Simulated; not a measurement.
# C/hBN/Cu: a contact from a semiconductor to a metal, part 2 of 6

Is C/hBN/Cu a contact for electrons or for holes? The semiconductor is C diamond(111), undoped, with its far face capped by hydrogen, and the metal is Cu fcc(111), with hBN sheets between them (three sheets in the relaxed core). After relaxation the nearest pair at the metal is Cu–N at 2.99 Å, along the normal, too long for a bond. The common net has a side of 2.51 Å, which strains the semiconductor by -0.6 %, the layer between by +0.0 % and the metal by -2.2 %, against typed lattice constants near PBE's. The first steps treat the bulk crystals alone.

PBE+D3(BJ) DFT, plane waves, PAW files (the session's first sound run).

So far: Set-up; Layer spacing of the electrode, 6 atoms, electrode C diamond(111).

## 3. The strained electrode, 3 atoms, electrode Cu fcc(111)

System of this step: Cu. Symmetry: R-3m, No. 166, trigonal system. The conventional cell has a = 2.510 Å, b = 2.510 Å, c = 6.385 Å, α = 90.00°, β = 90.00°, γ = 120.00°. Nearest to Cu lie 12 Cu at 2.51 to 2.57 Å.

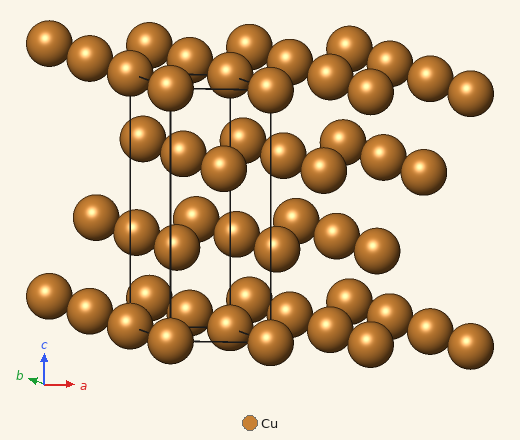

The cell of this step (copper orange). 3×3×1 cells are drawn. Some periodic images of atoms are drawn too.

The electrode is held to the junction's net and relaxed along the normal; its spacing is used for the ideal lead layers.

input.yaml

```yaml
crystal:
  lattice:
    - [2.51, 0.0, 0.0]
    - [-1.255, 2.1737237635, 0.0]
    - [0.0, 0.0, 6.3847320554]
  atoms:
    - { symbol: Cu, position: [0.0, 0.0, 0.0] }
    - { symbol: Cu, position: [0.3333333333, 0.6666666667, 0.3333333333] }
    - { symbol: Cu, position: [0.6666666667, 0.3333333333, 0.6666666667] }
kpoints:
  mp_grid: { grid: [18, 18, 5] }
scf:
  occupations: { method: fermi_dirac, width: 0.1 }
  max_iter: 150
hamiltonian:
  xc: pbe
  dispersion: d3bj
relax:
  f_tol: 0.01
  max_steps: 40
  cell: { fix: [a, b, angles] }
```

On the command line:

```
dft run input.yaml --threads 4 --pin off --max-ram 12288MiB --backend cpu --events-out ev --progress --plain --runs-dir out
```

Numbers of over 12 decimals in the logs are rounded to 6 here.

The program printed:

```text
[...]
Crystal: 3 atoms, lattice volume = 34.835 Å³
Basis set: ecut = 420 eV, 699 PW (Γ), exchange–correlation on 36×36×90 points (8 copies of the dense FFT grid, shifted against one another)
Bands: 35, of which v1, the nominal top of the filled ones, is band 29 counted from 1 (28 counted from 0)
Symmetry: 36 space group operations
[...]
k-points: 165 of 1620
[...]
SCF iter   1: F=—  HF=-19877.284143 eV  |F-HF|=—  |Δ(HF+E_count)|=         —  Δρ=8.83e-4  dr2=9.91e-5  ethr=1.77e-3  ⟨swp⟩=5.1  Hψ=18877  notcnv=0  defer=62
[...]
SCF iter   6: F=-19877.284633 eV  HF=-19877.284633 eV  |F-HF|=6.23e-9  |Δ(HF+E_count)|=   1.01e-9  Δρ=4.42e-6  dr2=4.78e-9  ethr=1.57e-10  ⟨swp⟩=2.5  Hψ=18074  notcnv=0
SCF 1 converged in 6 iterations: F = -19877.284633 eV  dr2 = 4.78e-9
[...]
relax step   1: F+E_penalty+E_count = -19877.28463338 eV  Δ(F+E_penalty+E_count) = +0.000e0 eV  max|allowed force component| = 2.321e-26 eV/Å  Δτ_max = 0.0000 Å  P = -3.776 GPa  Ω = 34.835 Å³  fix = [a, b, alpha, beta, gamma]  reactions: a -1.382, b -1.382 GPa  (6 SCF iters, dr2 threshold 1.00e-7 eV, accepted)
Crystal: 3 atoms, lattice volume = 34.341 Å³
Basis set: ecut = 420 eV, 687 PW (Γ), exchange–correlation on 36×36×90 points (8 copies of the dense FFT grid, shifted against one another)
[...]
SCF iter   6: F=-19877.305989 eV  HF=-19877.305989 eV  |F-HF|=1.13e-8  |Δ(HF+E_count)|=   1.64e-7  Δρ=1.20e-5  dr2=4.18e-8  ethr=5.26e-10  ⟨swp⟩=4.0  Hψ=17618  notcnv=0
SCF 2 converged in 6 iterations: F = -19877.305989 eV  dr2 = 4.18e-8
relax step   2: F+E_penalty+E_count = -19877.30598863 eV  Δ(F+E_penalty+E_count) = -2.136e-2 eV  max|allowed force component| = 7.088e-27 eV/Å  Δτ_max = 0.0000 Å  P = -1.791 GPa  Ω = 34.341 Å³  energy of the carried Pulay correction = +3.873e-4 eV  fix = [a, b, alpha, beta, gamma]  reactions: a -0.202, b -0.202 GPa  (6 SCF iters, dr2 threshold 3.00e-7 eV, accepted)
Crystal: 3 atoms, lattice volume = 33.659 Å³
Basis set: ecut = 420 eV, 675 PW (Γ), exchange–correlation on 36×36×90 points (8 copies of the dense FFT grid, shifted against one another)
[...]
SCF iter   6: F=-19877.315848 eV  HF=-19877.315848 eV  |F-HF|=1.47e-9  |Δ(HF+E_count)|=   2.40e-7  Δρ=1.74e-5  dr2=8.32e-8  ethr=5.26e-10  ⟨swp⟩=4.0  Hψ=19539  notcnv=0
SCF 3 converged in 6 iterations: F = -19877.315848 eV  dr2 = 8.32e-8
relax step   3: F+E_penalty+E_count = -19877.31584833 eV  Δ(F+E_penalty+E_count) = -9.860e-3 eV  max|allowed force component| = 2.334e-27 eV/Å  Δτ_max = 0.0000 Å  P = +1.394 GPa  Ω = 33.659 Å³  energy of the carried Pulay correction = +9.327e-4 eV  fix = [a, b, alpha, beta, gamma]  reactions: a +1.719, b +1.719 GPa  (6 SCF iters, dr2 threshold 3.00e-7 eV, accepted)
[...]
relax step   4: F+E_penalty+E_count = -19877.31596842 eV  Δ(F+E_penalty+E_count) = -1.201e-4 eV  max|allowed force component| = 6.322e-28 eV/Å  Δτ_max = 0.0000 Å  P = +0.947 GPa  Ω = 33.748 Å³  energy of the carried Pulay correction = +8.608e-4 eV  fix = [a, b, alpha, beta, gamma]  reactions: a +1.447, b +1.447 GPa  (6 SCF iters, dr2 threshold 3.00e-7 eV, accepted)
[...]
relax step   5: F+E_penalty+E_count = -19877.31597411 eV  Δ(F+E_penalty+E_count) = -5.699e-6 eV  max|allowed force component| = 5.544e-28 eV/Å  Δτ_max = 0.0000 Å  P = +0.976 GPa  Ω = 33.742 Å³  energy of the carried Pulay correction = +8.655e-4 eV  fix = [a, b, alpha, beta, gamma]  reactions: a +1.465, b +1.465 GPa  (6 SCF iters, dr2 threshold 6.90e-9 eV, accepted)
[...]
relax step   6: F+E_penalty+E_count = -19877.31488014 eV  Δ(F+E_penalty+E_count) = +1.094e-3 eV  max|allowed force component| = 5.766e-29 eV/Å  Δτ_max = 0.0000 Å  P = +1.013 GPa  Ω = 33.742 Å³  fix = [a, b, alpha, beta, gamma]  reactions: a +1.488, b +1.488 GPa  stress off target by 6.24e-2 GPa on what of the cell is left free  SCF on the basis re-selected at this cell (its energy is not comparable with the rows above)  (6 SCF iters)
[...]
relax step   7: F+E_penalty+E_count = -19877.31487520 eV  Δ(F+E_penalty+E_count) = +4.940e-6 eV  max|allowed force component| = 2.013e-28 eV/Å  Δτ_max = 0.0000 Å  P = +0.978 GPa  Ω = 33.749 Å³  energy of the carried Pulay correction = -6.311e-6 eV  fix = [a, b, alpha, beta, gamma]  reactions: a +1.467, b +1.467 GPa  (6 SCF iters, dr2 threshold 9.72e-9 eV, accepted)
[...]
SCF iter   7: F=-19877.314883 eV  HF=-19877.314883 eV  |F-HF|=3.64e-12  |Δ(HF+E_count)|=    0.00e0  Δρ=8.86e-9  dr2=1.09e-14  ethr=1.00e-12  ⟨swp⟩=2.7  Hψ=17969  notcnv=0
SCF 8 converged in 7 iterations: F = -19877.314883 eV  dr2 = 1.09e-14
relax step   8: F+E_penalty+E_count = -19877.31488343 eV  Δ(F+E_penalty+E_count) = -8.226e-6 eV  max|allowed force component| = 3.646e-29 eV/Å  Δτ_max = 0.0000 Å  P = +0.978 GPa  Ω = 33.749 Å³  fix = [a, b, alpha, beta, gamma]  reactions: a +1.467, b +1.467 GPa  stress off target by 8.11e-4 GPa on what of the cell is left free  SCF on the basis re-selected at this cell (its energy is not comparable with the rows above)  (7 SCF iters)
basis re-selected at this cell: Δ(F+E_penalty+E_count) = -8.226e-6 eV, ΔP = -0.000 GPa vs the last step (what re-selecting the basis moved, of the pressure what is left beyond the Pulay correction that the steps carried, after the strain that the cell walked since its last selection, with what the two solves' SCF thresholds leave and, on support functions, any second-order correction that the steps lacked; it is no m [...]
SCF converged after 7 iterations
Free energy (F): -19877.314883 eV
[...]
Internal energy: -19877.285409 eV  (E = F + TS)
E sigma→0 (E₀):  -19877.300146 eV
Entropy (-TS):   -0.029475 eV (-9.825 meV/atom)
Fermi energy:    17.869757 eV
[...]
--- Stress (GPa, compression-positive) ---
        1.466717      -0.000000      -0.000000
       -0.000000       1.466717       0.000000
       -0.000000       0.000000      -0.000811
  P = ⅓ Tr σ = 0.9775 GPa (9.775 kbar)
--- Relaxed structure (6 steps of the walk, 6 accepted, 2 SCFs on fresh bases) ---
[...]
cell:  # Å, volume = 33.7493 Å³
    - [2.510000, 0, 0]
    - [-1.255000, 2.173724, 0]
    - [0, 0, 6.185670]
  atoms:
    - { symbol: Cu, position: [0, 0, 0] }
    - { symbol: Cu, position: [0.333333, 0.666667, 0.333333] }
    - { symbol: Cu, position: [0.666667, 0.333333, 0.666667] }
```

The job ended after 17 s (4 threads of Arm Neoverse V1, shared host; peak memory 0.43 GiB).

Step by step:

```csv
step,energy less that of the first step (eV),largest force component (eV/Å),pressure (GPa),volume (Å³)
1,0.0000,0.0000,-3.78,34.84
2,-0.0214,0.0000,-1.79,34.34
3,-0.0312,0.0000,1.39,33.66
4,-0.0313,0.0000,0.95,33.75
5,-0.0313,0.0000,0.98,33.74
6*,-0.0302,0.0000,1.01,33.74
7,-0.0302,0.0000,0.98,33.75
8*,-0.0302,0.0000,0.98,33.75
```

Relaxation steps marked * repeat the geometry before them on a plane-wave basis chosen anew for their cell, so energy and pressure can jump there.

Forces are held to the 36 operations that the run works with; a distortion that breaks them can't arise in this run.

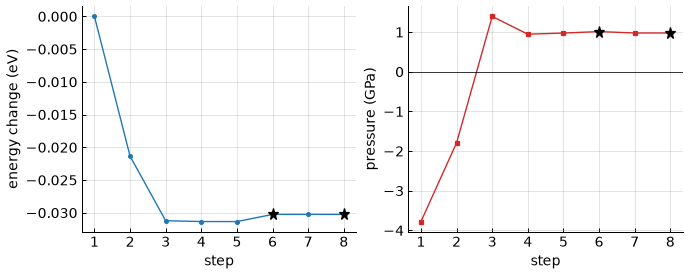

Energy and pressure along the relaxation. Stars mark steps on a basis chosen anew.

```csv
"conventional cell, symmetrised",before,after,change
a (Å),2.510,2.510,+0.0 %
b (Å),2.510,2.510,+0.0 %
c (Å),6.385,6.186,-3.1 %
volume (Å³/atom),11.61,11.25,-3.1 %
```

Final coordinates:

```xyz
3
Lattice="2.5100 0.0000 0.0000 -1.2550 2.1737 0.0000 0.0000 0.0000 6.1857" Properties=species:S:1:pos:R:3 pbc="T T T"
Cu    0.0000    0.0000    0.0000
Cu    0.0000    1.4491    2.0619
Cu    1.2550    0.7246    4.1238
```

Numbers from this step:

```
free energy  : -19877.3149 eV
Fermi energy : 17.87 eV
pressure     : 0.9775 GPa
```

[end of part 2 of 6]

[Logs are printed without paths, hosts, clocks, repeated set-up lines and the standing remarks that a program may print on its own settings, such as how far it seeks lower states.]

[Hosts, paths, dates, database ids (printed as entryN), source tags and the programs' standing remarks are cut or masked in the printed files.]
